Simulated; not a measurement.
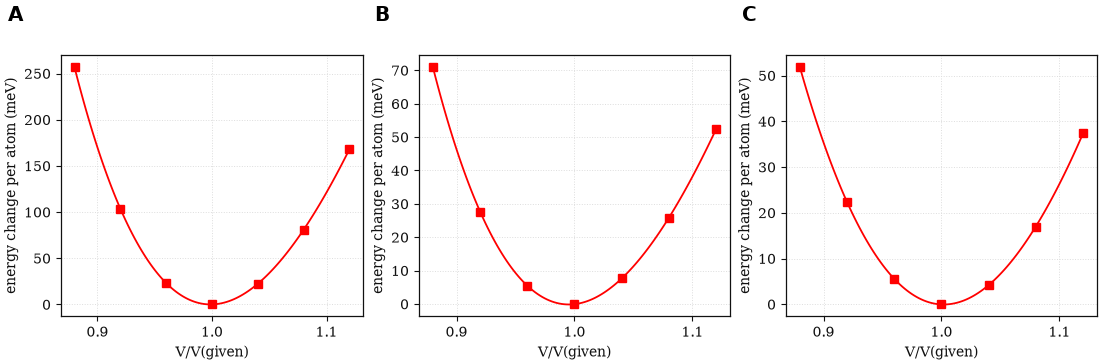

Each panel shows the energy change per atom against V/V(given) for one of these solids: La, Im-3m (No. 229), 34.9 Å³/atom; Ru, Fm-3m (No. 225), 13.4 Å³/atom; Si, P6_3/mmc (No. 194), 14.0 Å³/atom.

Calculation: plane-wave DFT, scalar-relativistic PAW made under PBE with cores redone for the functional, no dispersion; the given relaxed cell is scaled uniformly, energy at zero smearing counts from the unscaled cell, pressure at the given Fermi-Dirac smearing is positive in compression. Level: PBEsol, no spin polarisation.

Which panel belongs to which solid?

A is Ru (energy change per atom from 0 meV to 257 meV, V0 13.38 Å³/atom, B0 341 GPa); B is Si (energy change per atom from 0.00 meV to 70.90 meV, V0 13.92 Å³/atom, B0 96.4 GPa); C is La (energy change per atom from 0.00 meV to 51.80 meV, V0 34.92 Å³/atom, B0 28 GPa).

Cost: 21 timed runs behind this (PBEsol equation of state) took 0.5 to 1.5 s of wall time each (median 0.91 s), on 2 threads of Arm Neoverse V1 (where recorded). Some hosts were shared, so the times are rough. The program was a development build.
